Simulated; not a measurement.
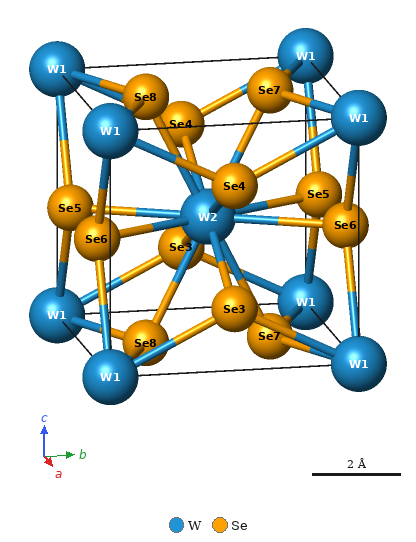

Figure 1. The input geometry of run 1 (ball-and-stick view of the cell of the calculation, seen slightly off an axis; atoms are numbered from 1 in the order of the input).

**What a change does: single-point calculation on WSe3**

System: WSe3 (8 atoms in the cell).
Method of run 1: DFT r2SCAN, scalar-relativistic, plane waves, PAW, spin-polarised.

The structure was made by swapping elements on the sites of another compound; it need not be a known phase. Text and figures count atoms from 1; the logs count them from 0 in places.

**Input file, run 1**
```yaml
crystal:
  lattice:
    - [5.805285206, 0.0, 0.0]
    - [0.0, 5.805285206, 0.0]
    - [0.0, 0.0, 5.805285206]
  atoms:
    - { symbol: W, position: [0.0, 0.0, 0.0] }
    - { symbol: W, position: [0.5, 0.5, 0.5] }
    - { symbol: Se, position: [0.0, 0.5, 0.25] }
    - { symbol: Se, position: [0.0, 0.5, 0.75] }
    - { symbol: Se, position: [0.25, 0.0, 0.5] }
    - { symbol: Se, position: [0.75, 0.0, 0.5] }
    - { symbol: Se, position: [0.5, 0.75, 0.0] }
    - { symbol: Se, position: [0.5, 0.25, 0.0] }
basis:
  ecutwfc: 500
kpoints:
  mp_grid: { grid: [4, 4, 4] }
hamiltonian:
  xc: r2scan
scf:
  occupations: { method: gaussian, width: 0.1 }
  lower_state_search: "off"
output:
  forces: true
  stress: true
  eigenvalues: true
  populations: true
magnetization:
  spin_polarized: true
```

Launched with:
```bash
dft run input.yaml --threads 1 --pin off --max-ram 2560MiB --backend cpu --events-out ev --progress --plain --runs-dir out
```

Hardware: 1 thread of Arm Neoverse V2, 128 GiB of memory available, shared host.

**Output, shortened to warnings, some set-up lines, iterations and results (run 1)**
```
Basis set: ecut = 500 eV, 4945 PW (Γ), exchange–correlation on 180×180×180 points (64 copies of the dense FFT grid, shifted against one another)
Symmetry: 48 space group operations
k-points: 10 of 64
Initial density: superposition of atomic densities (chi_scale 0.1, normalization cell, long waves kept (reshape's long-wave potential 0.00 eV rms))
[...]
SCF iter   1: F=-53652.328725 eV  HF=-53653.073958 eV  |F-HF|=7.45e-1  |Δ(HF+E_count)|=         —  Δρ=1.19e-2 (↑1.19e-2 ↓1.19e-2)  dr2=1.70e0  dr2_τ=7.80e-3  dr2_m=0.00e0  …
SCF iter   2: F=-53646.645203 eV  HF=-53643.797260 eV  |F-HF|=2.85e0  |Δ(HF+E_count)|=    9.28e0  Δρ=6.34e-2 (↑6.34e-2 ↓4.81e-2)  dr2=2.98e0  dr2_τ=8.50e-1  dr2_m=5.35e0  …
SCF iter   3: F=-53653.465546 eV  HF=-53652.227883 eV  |F-HF|=1.24e0  |Δ(HF+E_count)|=         —  Δρ=2.42e-2 (↑2.33e-2 ↓2.42e-2)  dr2=4.05e-1  dr2_τ=1.15e-1  dr2_m=8.98e-1  …
SCF iter   4: F=-53653.810245 eV  HF=-53652.837484 eV  |F-HF|=9.73e-1  |Δ(HF+E_count)|=   6.10e-1  Δρ=2.02e-2 (↑1.89e-2 ↓2.02e-2)  dr2=2.57e-1  dr2_τ=4.24e-3  dr2_m=6.14e-1  …
SCF iter   5: F=-53653.830023 eV  HF=-53654.018608 eV  |F-HF|=1.89e-1  |Δ(HF+E_count)|=    1.18e0  Δρ=9.75e-3 (↑9.75e-3 ↓4.52e-3)  dr2=3.45e-1  dr2_τ=2.23e-2  dr2_m=6.48e-2  …
SCF iter   6: F=-53654.076945 eV  HF=-53654.116907 eV  |F-HF|=4.00e-2  |Δ(HF+E_count)|=   9.83e-2  Δρ=6.23e-3 (↑6.23e-3 ↓2.94e-3)  dr2=8.88e-2  dr2_τ=3.22e-3  dr2_m=3.41e-2  …
SCF iter   7: F=-53654.150751 eV  HF=-53654.153533 eV  |F-HF|=2.78e-3  |Δ(HF+E_count)|=   3.66e-2  Δρ=2.06e-3 (↑1.40e-3 ↓2.06e-3)  dr2=1.13e-2  dr2_τ=4.04e-4  dr2_m=4.39e-3  …
SCF iter   8: F=-53654.159441 eV  HF=-53654.162172 eV  |F-HF|=2.73e-3  |Δ(HF+E_count)|=   8.64e-3  Δρ=1.31e-3 (↑9.47e-4 ↓1.31e-3)  dr2=6.00e-3  dr2_τ=1.25e-4  dr2_m=1.80e-3  …
SCF iter   9: F=-53654.166224 eV  HF=-53654.166057 eV  |F-HF|=1.67e-4  |Δ(HF+E_count)|=   3.89e-3  Δρ=2.48e-4 (↑2.48e-4 ↓2.43e-4)  dr2=7.77e-5  dr2_τ=3.46e-6  dr2_m=8.70e-5  …
SCF iter  10: F=-53654.166266 eV  HF=-53654.166268 eV  |F-HF|=2.08e-6  |Δ(HF+E_count)|=   2.10e-4  Δρ=7.53e-5 (↑4.68e-5 ↓7.53e-5)  dr2=2.50e-5  dr2_τ=3.73e-7  dr2_m=4.36e-6  …
SCF iter  11: F=-53654.166287 eV  HF=-53654.166288 eV  |F-HF|=9.39e-7  |Δ(HF+E_count)|=   2.03e-5  Δρ=2.33e-5 (↑2.33e-5 ↓1.89e-5)  dr2=3.10e-6  dr2_τ=4.44e-8  dr2_m=4.86e-7  …
SCF iter  12: F=-53654.166289 eV  HF=-53654.166289 eV  |F-HF|=1.72e-8  |Δ(HF+E_count)|=   1.18e-6  Δρ=3.40e-6 (↑3.40e-6 ↓3.17e-6)  dr2=9.72e-8  dr2_τ=7.69e-10  dr2_m=5.71e-9  …
SCF 1 converged in 12 iterations: F = -53654.166289 eV  dr2 = 9.72e-8
SCF converged after 12 iterations
Magnetization: 4.5000 μB (64.2500 up, 59.7500 down)
Absolute magnetization: 8.1747 μB (∫|ρ↑−ρ↓|, with the PAW one-centre terms)
Spin contamination: 1.0870 ħ² per cell (⟨S²⟩ above its minimum at these occupations)
Per-site moments (μB) at R_I (Å): [(2.743061724374595, 1.3386668985308303), (2.7430617243746003, 1.33866689853083), (-0.2519130452265747, 1.1973400737374997), (-0.25191304522657487, 1.1973400737374997), (-0.2519130452265745, 1.1973400737374997), (-0.2519130452265749, 1.1973400737374997), …
Free energy (F): -53654.166289 eV
Harris-Foulkes:  -53654.166289 eV  (|F-HF|=1.72e-8)
Internal energy: -53654.135317 eV  (E = F + TS)
E sigma→0 (E₀):  -53654.150803 eV
Entropy (-TS):   -0.030972 eV (-3.872 meV/atom)
Fermi energy:    9.751211 eV
--- Per-component energies (eV) ---
  E_band       = -2786.337202
  E_kinetic    = 1578.333571
  E_local      = -15487.870736  (includes V_loc(G=0)·N_el)
  E_nonlocal   = -3554.401309
  E_hartree    = 7393.403754
  E_xc         = -1067.397768
  E_vxc        = -1127.882220  (∫ρ·V_xc dr)
  E_paw        = -28744.154078  (= ΣΔE_a)
  E_vpaw       = 960.367452  (= ΣTr[D̂ρ^β])
  E_aug_tail   = -0.001318  (compensation charges beyond the density's cutoff)
  E_vtau       = 58.307129  (kinetic-family band-sum trace: ∫τ·v_τ [+ j·A + Jᵃ·Aᵃ] dr)
  E_ewald      = -13760.282913
  E_core_change = -11.764519  (= ΣΔE_core)
  E_smearing   = -0.030972  (= −TS)
  E_closure    = 0.000000  (closes the sum)
  Σ components = -53654.166289   (vs F -53654.166289, Δ=0.00e0)
--- Forces (eV/Å), atoms counted from 1 ---
  atom   1  W     -0.00000000     0.00000000     0.00000000
  atom   2  W      0.00000000     0.00000000     0.00000000
  atom   3  Se    -0.00000000    -0.00000000     0.00000000
  atom   4  Se    -0.00000000     0.00000000     0.00000000
  atom   5  Se     0.00000000    -0.00000000     0.00000000
  atom   6  Se     0.00000000     0.00000000     0.00000000
  atom   7  Se     0.00000000    -0.00000000     0.00000000
  atom   8  Se    -0.00000000     0.00000000     0.00000000
  max |Σ_I F_I| component: 1.16e-17 eV/Å
--- Stress (GPa, compression-positive) ---
      -14.645466      -0.000000       0.000000
        0.000000     -14.645466       0.000000
        0.000000       0.000000     -14.645466
  P = ⅓ Tr σ = -14.6455 GPa (-146.455 kbar)
--- Löwdin populations: 8 sites ---
  site symbol       q [e]    m [muB]
     0      W     13.1615     3.2075
     1      W     13.1615     3.2075
     2     Se     16.2169    -0.3333
     3     Se     16.2169    -0.3333
     4     Se     16.2169    -0.3333
     5     Se     16.2169    -0.3333
     6     Se     16.2169    -0.3333
[...]
```

For run 2 the input was changed thus:
```diff
-  populations: true
-magnetization:
-  spin_polarized: true
```

What does this change do to the results?

With the same functional and potentials, run 2 lies 107.7 meV per atom higher. The pressure goes from −14.65 to −19.06 GPa. The SCF takes 9 iterations against 12. On the same kind of shared host run 2 took about 0.4 times as long. The two runs start from different initial densities, which also moves the count.

**Output, shortened to warnings, some set-up lines, iterations and results (run 2)**
```
Basis set: ecut = 500 eV, 4945 PW (Γ), exchange–correlation on 180×180×180 points (64 copies of the dense FFT grid, shifted against one another)
Symmetry: 48 space group operations
k-points: 10 of 64
Initial density: superposition of atomic densities (neutral atoms: chi_scale 0, normalization atom), corrected by the library's trained network
[...]
SCF iter   1: F=-53652.748217 eV  HF=-53653.302938 eV  |F-HF|=5.55e-1  |Δ(HF+E_count)|=         —  Δρ=1.14e-2  dr2=7.11e-1  dr2_τ=1.89e-2  ethr=1.77e-3  ⟨swp⟩=5.4  Hψ=2880  …
SCF iter   2: F=-53653.033278 eV  HF=-53653.316518 eV  |F-HF|=2.83e-1  |Δ(HF+E_count)|=   1.36e-2  Δρ=8.60e-3  dr2=3.22e-1  dr2_τ=7.64e-2  ethr=5.73e-4  ⟨swp⟩=2.0  Hψ=1020  …
SCF iter   3: F=-53653.295124 eV  HF=-53653.301562 eV  |F-HF|=6.44e-3  |Δ(HF+E_count)|=   1.50e-2  Δρ=3.16e-3  dr2=2.58e-2  dr2_τ=9.39e-4  ethr=2.59e-4  ⟨swp⟩=1.4  Hψ=774  …
SCF iter   4: F=-53653.303948 eV  HF=-53653.304524 eV  |F-HF|=5.76e-4  |Δ(HF+E_count)|=   2.96e-3  Δρ=7.35e-4  dr2=1.43e-3  dr2_τ=1.68e-4  ethr=2.08e-5  ⟨swp⟩=2.0  Hψ=938  …
SCF iter   5: F=-53653.304828 eV  HF=-53653.304782 eV  |F-HF|=4.56e-5  |Δ(HF+E_count)|=   2.58e-4  Δρ=1.79e-4  dr2=5.27e-5  dr2_τ=4.67e-6  ethr=1.16e-6  ⟨swp⟩=2.1  Hψ=978  …
SCF iter   6: F=-53653.304764 eV  HF=-53653.304775 eV  |F-HF|=1.02e-5  |Δ(HF+E_count)|=   7.26e-6  Δρ=5.67e-5  dr2=1.58e-5  dr2_τ=4.81e-7  ethr=4.25e-8  ⟨swp⟩=3.0  Hψ=1434  …
SCF iter   7: F=-53653.304774 eV  HF=-53653.304776 eV  |F-HF|=2.33e-6  |Δ(HF+E_count)|=   1.56e-6  Δρ=2.53e-5  dr2=2.87e-6  dr2_τ=1.39e-7  ethr=1.28e-8  ⟨swp⟩=3.0  Hψ=1302  …
SCF iter   8: F=-53653.304776 eV  HF=-53653.304776 eV  |F-HF|=2.65e-8  |Δ(HF+E_count)|=   1.08e-7  Δρ=6.08e-6  dr2=1.07e-7  dr2_τ=2.58e-9  ethr=2.32e-9  ⟨swp⟩=1.1  Hψ=766  …
SCF iter   9: F=-53653.304776 eV  HF=-53653.304776 eV  |F-HF|=2.60e-9  |Δ(HF+E_count)|=   3.40e-8  Δρ=1.78e-6  dr2=8.98e-9  dr2_τ=9.96e-11  ethr=8.06e-11  ⟨swp⟩=8.4  Hψ=2636  …
SCF 1 converged in 9 iterations: F = -53653.304776 eV  dr2 = 8.98e-9
SCF converged after 9 iterations
Free energy (F): -53653.304776 eV
Harris-Foulkes:  -53653.304776 eV  (|F-HF|=2.60e-9)
Internal energy: -53653.267265 eV  (E = F + TS)
E sigma→0 (E₀):  -53653.286021 eV
Entropy (-TS):   -0.037511 eV (-4.689 meV/atom)
Fermi energy:    9.806558 eV
--- Per-component energies (eV) ---
  E_band       = -2795.091253
  E_kinetic    = 1568.226528
  E_local      = -15470.643788  (includes V_loc(G=0)·N_el)
  E_nonlocal   = -3555.295903
  E_hartree    = 7381.730447
  E_xc         = -1062.084405
  E_vxc        = -1118.415501  (∫ρ·V_xc dr)
  E_paw        = -28743.151395  (= ΣΔE_a)
  E_vpaw       = 960.817122  (= ΣTr[D̂ρ^β])
  E_aug_tail   = -0.001317  (compensation charges beyond the density's cutoff)
  E_vtau       = 56.756899  (kinetic-family band-sum trace: ∫τ·v_τ [+ j·A + Jᵃ·Aᵃ] dr)
  E_ewald      = -13760.282913
  E_core_change = -11.764519  (= ΣΔE_core)
  E_smearing   = -0.037511  (= −TS)
  E_closure    = -0.000000  (closes the sum)
  Σ components = -53653.304776   (vs F -53653.304776, Δ=0.00e0)
--- Forces (eV/Å), atoms counted from 1 ---
  atom   1  W      0.00000000     0.00000000     0.00000000
  atom   2  W      0.00000000    -0.00000000    -0.00000000
  atom   3  Se     0.00000000     0.00000000    -0.00000000
  atom   4  Se     0.00000000     0.00000000    -0.00000000
  atom   5  Se    -0.00000000    -0.00000000     0.00000000
  atom   6  Se     0.00000000     0.00000000     0.00000000
  atom   7  Se     0.00000000    -0.00000000     0.00000000
  atom   8  Se    -0.00000000     0.00000000    -0.00000000
  max |Σ_I F_I| component: 1.16e-17 eV/Å
--- Stress (GPa, compression-positive) ---
      -19.058532       0.000000       0.000000
       -0.000000     -19.058532       0.000000
        0.000000       0.000000     -19.058532
  P = ⅓ Tr σ = -19.0585 GPa (-190.585 kbar)
```

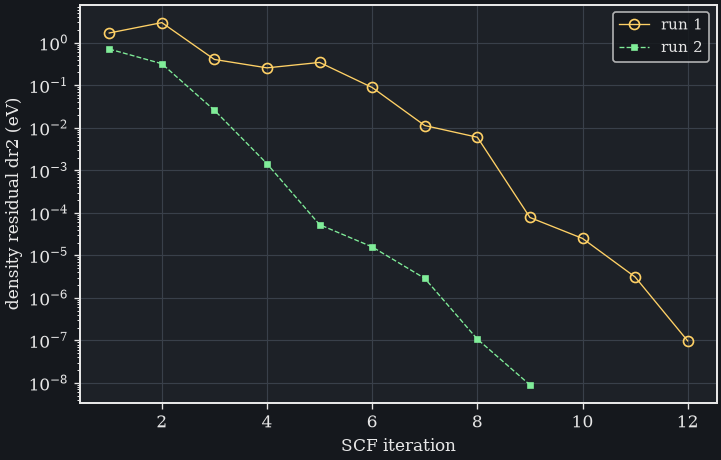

Figure 2. Convergence of the two runs: density residual dr2 against the SCF iteration. Run 1 takes 12 iterations in all, and run 2 takes 9.

**The two runs side by side**

```tsv
quantity	run 1	run 2
outcome	converged	converged
free energy per atom (eV)	−6706.7708	−6706.6631
energy per atom, smearing taken to zero (eV)	−6706.7689	−6706.6608
gap on the mesh (eV)	0.00	0.00
net moment of the cell (μB)	4.50	–
absolute moment of the cell (μB)	8.17	–
pressure (GPa)	−14.65	−19.06
largest force (eV/Å)	0.000	0.000
SCF iterations	12	9
irreducible k-points	10	10
plane waves at Γ	4945	4945
wall time (shared host)	64 s	26 s
```

For both runs: Spin–orbit coupling is left out, which matters for W. For run 1: The electronic state found may not be the lowest one. Warnings: spin is on but no starting moments are given. The cell is under a tension of 14.6 GPa at this level, so it is not at its volume of zero pressure. For run 2: The cell is under a tension of 19.1 GPa at this level, so it is not at its volume of zero pressure.
